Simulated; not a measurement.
# Calculations on Al₄₇O₇₂

## 1. Relaxation

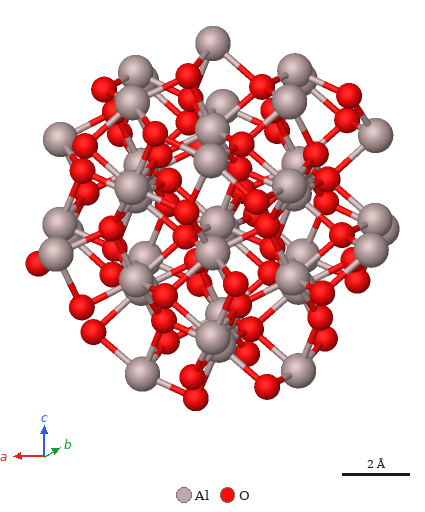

A defect cell of composition Al$_{47}$O$_{72}$ (cell charge −1), before the relaxation. The picture is a ball-and-stick view of the atoms within 5.8 Å of the atom that moves most (axes of the cell of the calculation (origin shifted)), seen from a free direction.

Method: DFT, PBEsol, PAW, plane waves.

Settings: plane-wave cutoff 420 eV; k-point mesh 1 × 1 × 1; mesh shifted by (0.25, 0.25, 0.25); no spin polarisation; atoms relaxed in a fixed cell; force threshold 0.03 eV/Å; at most 80 steps.

```xyz
119
Lattice="9.5479 0.0000 0.0000 -4.7739 8.2687 0.0000 0.0000 0.0000 13.0136" Properties=species:S:1:pos:R:3 pbc="T T T"
Al    2.3944    1.3742    2.4104
Al    0.0042    5.4963    2.4178
Al    7.0975    1.3749    2.3757
Al    4.8021    5.5267    2.4081
Al    0.0071    2.7730    0.2172
Al   -2.3944    6.8712    0.2524
Al    4.7741    2.7421    0.2548
Al    2.4047    6.8877    0.2284
Al   -0.0088    2.7430    4.0905
Al   -2.3656    6.8923    4.0946
Al    4.7760    2.7228    4.1090
Al    2.4113    6.9310    4.0654
Al   -0.0358    2.7613    6.7321
Al   -2.4164    6.8896    6.7443
Al    4.7702    2.7568    6.7606
Al    2.3975    6.8752    6.7897
Al   -0.0020    0.0208    4.5871
Al    7.1513    4.1178    4.5795
Al    0.0099    8.2299    4.5664
Al    0.0102    0.0132    1.9315
Al   -2.3804    4.1637    1.9045
Al    0.0041    8.2419    1.9259
Al    2.3864    4.1644    1.8790
Al    9.5431    0.0036    8.4290
Al    7.1583    4.1302    8.4211
Al    4.7962    0.0111    8.4392
Al    2.3704    4.1385    8.4244
Al   -0.0126    0.0269   11.1031
Al    7.1564    4.1070   11.0765
Al    4.7707    0.0138   11.0894
Al    2.3542    4.1214   11.0851
Al    2.3809    1.3650    8.9204
Al   -0.0208    5.5265    8.9459
Al    7.1507    1.3607    8.8900
Al    4.7728    5.5184    8.8836
Al    2.3650    1.3625    6.2829
Al   -0.0148    5.4562    6.2773
Al    7.1844    1.3886    6.2779
Al    4.8059    5.5362    6.2671
Al    2.3681    1.3605   12.7844
Al    0.0441    5.5372   12.7777
Al    7.1992    1.3788   12.7799
Al    4.7830    5.5143   12.7897
Al    0.0060    2.7661   10.6133
Al   -2.3852    6.8941   10.6265
Al    4.7372    2.7313   10.5822
Al    2.3948    6.8926   10.5861
O    -3.3441    8.2550    3.2553
O    -0.9427    4.1132    3.2247
O     6.2297    0.0302    3.2321
O     3.8569    4.1842    3.2307
O     3.1394    0.1309    1.0668
O     0.7252    4.2215    1.0767
O     7.8994    0.1010    1.1106
O     5.5042    4.2359    1.1035
O     8.7895    1.2526    3.2692
O     6.4233    5.3596    3.2515
O     4.0444    1.2840    3.2587
O     1.6701    5.3913    3.2457
O     1.6739    2.8881    3.2195
O    -0.7269    7.0129    3.2378
O     6.4214    2.8324    3.2470
O     4.0023    7.0192    3.2687
O     0.9230    1.3695    1.0447
O    -1.4419    5.5084    1.0995
O     5.7122    1.3964    1.0536
O     3.3003    5.5386    1.1064
O     1.6350    0.1171    7.5828
O    -0.7489    4.2617    7.6053
O     6.4823    0.1176    7.5992
O     4.0472    4.2570    7.5968
O     0.7164    1.5039    5.4560
O    -1.6647    5.5986    5.4343
O     5.4841    1.4649    5.4362
O     3.1317    5.6404    5.3881
O    -1.4656    2.7527    5.4303
O    -3.8506    6.8572    5.3916
O     3.3420    2.7567    5.4201
O     0.9087    6.9049    5.3992
O    -0.7333    1.5038   11.9479
O    -3.1150    5.6241   11.9193
O     4.0576    1.4924   11.9181
O     1.6664    5.6584   11.9188
O     7.8504    2.8863    9.7585
O    -4.0462    7.0347    9.7453
O     3.1128    2.8978    9.7557
O     0.7177    7.0193    9.7629
O     3.0981    2.6345    1.1178
O     0.7526    6.7704    1.0823
O     7.8947    2.6232    1.0959
O     5.4870    6.7323    1.0673
O     3.8581    1.3705    7.5857
O     1.5116    5.4955    7.5683
O     8.6409    1.3727    7.5622
O     6.2354    5.5141    7.6111
O     1.6947    2.6124    7.5754
O    -0.7359    6.7861    7.5960
O     6.4531    2.6200    7.5855
O     4.0488    6.7838    7.6049
O     0.7103    4.0176    5.4310
O    -1.6648    8.1758    5.4116
O     5.5114    4.0307    5.4549
O     3.0811    8.1586    5.4331
O     1.4446    2.7892   11.9296
O    -0.9153    6.8977   11.9275
O     6.2205    2.7765   11.9040
O     3.8490    6.8739   11.9114
O    -1.4240    8.2517    9.7802
O     0.8920    4.1035    9.7619
O     3.3031    8.2680    9.7905
O     5.6914    4.0968    9.7395
O     0.7301    1.2715    9.7691
O    -1.6647    5.3862    9.7673
O     5.4941    1.2891    9.7986
O     3.0975    5.4021    9.7519
O    -0.7133    4.0475   11.9283
O    -3.0702    8.1701   11.9294
O     4.0206    4.0167   11.9082
O     1.6418    8.1699   11.9072
```

**Where does the relaxation end?**

Al23 moves most: 0.19 Å roughly along [0 −1 3]. Largest moves by element: Al 0.19 Å, O 0.15 Å. The cell doesn't change. Some distances before and after: Al11–O51 1.937 → 1.791 Å, Al16–O75 2.007 → 1.881 Å, Al23–O51 1.998 → 1.874 Å, Al12–O75 1.984 → 1.863 Å. Bond angles that change, for instance: O59–Al12–O75 84.4° → 100.9°, O59–Al23–O88 159.9° → 175.0°, O60–Al9–O100 86.5° → 101.2°. The energy falls by 3.269 eV per cell of the calculation in 5 geometry steps. The largest force component goes from 3.8 to 0.024 eV/Å.

Step by step:

```csv
step,"E − E(0), meV/atom","largest force component, eV/Å"
0,0.00,3.7951
1,-17.35,2.5390
2,-27.19,0.3440
3,-27.43,0.1220
4,-27.47,0.0243
5,-27.47,0.0242
```

The end point in the same view:

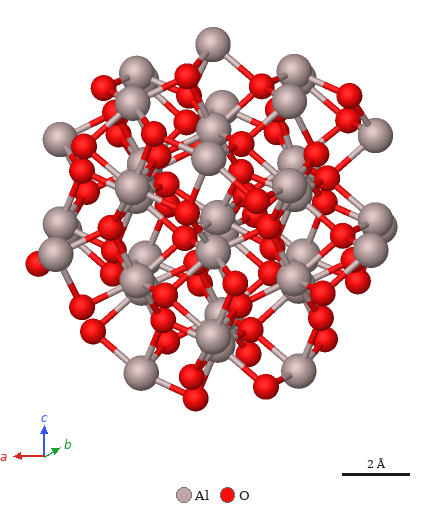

Limits of the set-up: the cell is charged, on a uniform background, and energies carry no finite-size correction.

## 2. Relaxation

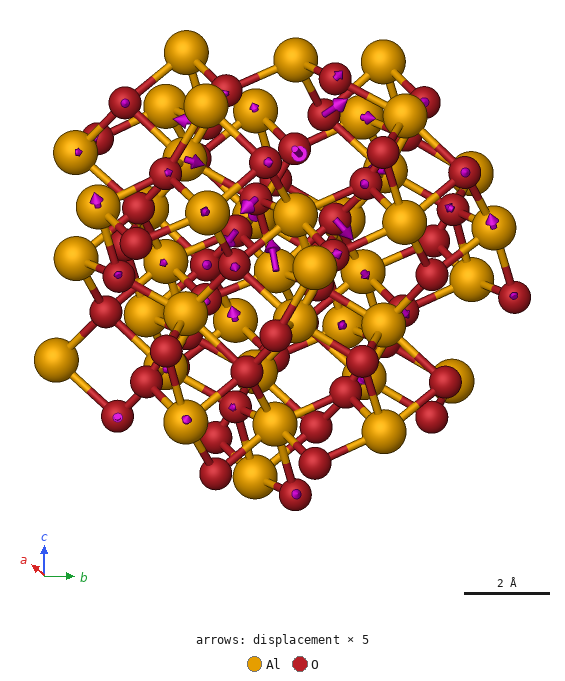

A relaxation of a defect cell of composition Al47O72. The starting structure is drawn; purple arrows show the displacements, magnified 5 times.

The picture is a ball-and-stick view of the atoms within 5.8 Å of the atom that moves most (axes of the cell of the calculation (origin shifted)), seen from a free direction.

Computed with DFT, PBEsol, PAW, plane waves. (plane-wave cutoff 420 eV; k-point mesh 1 × 1 × 1; mesh shifted by (0.25, 0.25, 0.25); collinear spin; atoms relaxed in a fixed cell; force threshold 0.03 eV/Å; at most 80 steps)

Question: What did the optimiser do to the structure, and how much energy did it gain?

Answer: After 6 geometry steps the energy has fallen by 2.447 eV per cell of the calculation. The largest force component goes from 2.7 to 0.011 eV/Å. The largest move is that of an Al atom, 0.18 Å roughly along [−1 −1 3]. Largest moves by element: Al 0.18 Å, O 0.17 Å. The lattice vectors keep their values. Some distances before and after: Al–O 1.937 → 1.809 Å, Al–O 1.985 → 1.876 Å, Al–O 1.998 → 1.894 Å, Al–O 1.822 → 1.925 Å. Among the angles between lasting bonds that change: O–Al–O 84.4° → 99.0°, O–Al–O 159.9° → 174.0°, O–Al–O 86.5° → 99.0°. The run took 22 s on 1 × NVIDIA GB300 with 8 threads of Arm Neoverse-V2, peak memory 2.2 GiB.

## 3. Defect

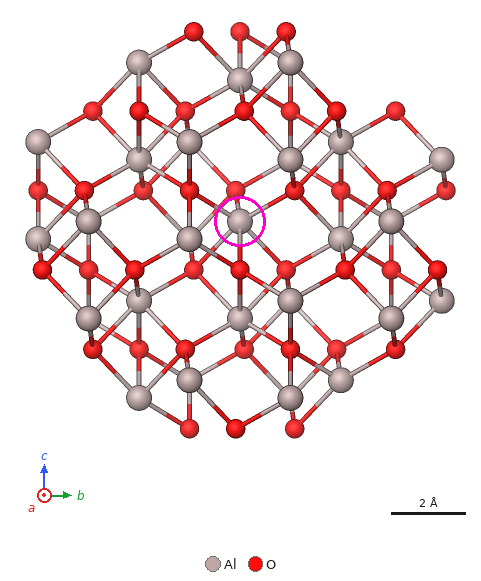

Perfect Al$_{2}$O$_{3}$. Style: ball-and-stick. Shown: the atoms within 6.0 Å of one point, in a slice 5.0 Å thick across the line of sight, along the a axis.

All numbers below come from DFT, PBEsol, PAW, plane waves. Settings: plane-wave cutoff 420 eV; k-point mesh 1 × 1 × 1; mesh shifted by (0.25, 0.25, 0.25); collinear spin. Fermi-Dirac smearing of 0.01 eV. A uniform background neutralises the charged cell. The axes drawn are those of the host's conventional cell.

An aluminium atom is taken out (a vacancy) at the ringed place, in charge state −2. The supercell has 120 sites, and the atoms are relaxed at the host's cell.

How do the neighbours respond?

Around the empty Al site the host had 6 O at 1.86 to 1.97 Å; after relaxation the nearest atoms are 6 O at 2.01 to 2.12 Å. Of the host's atoms, an aluminium atom moves furthest from its site, by 0.19 Å. The cell's net moment is 1.00 μB.

The relaxed defect, seen from the same direction:

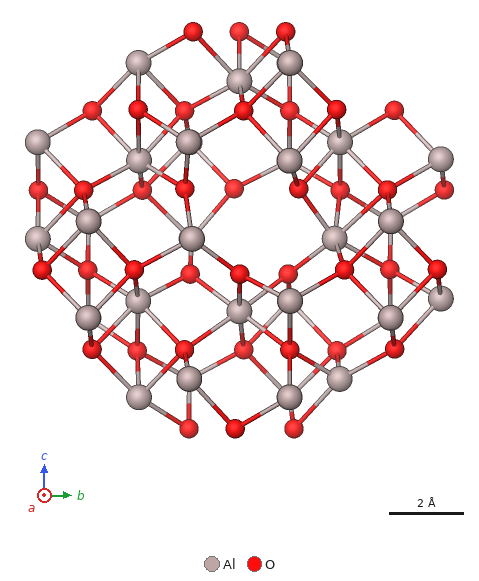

Limits of the set-up: the cell is charged, on a uniform background, and energies carry no finite-size correction.
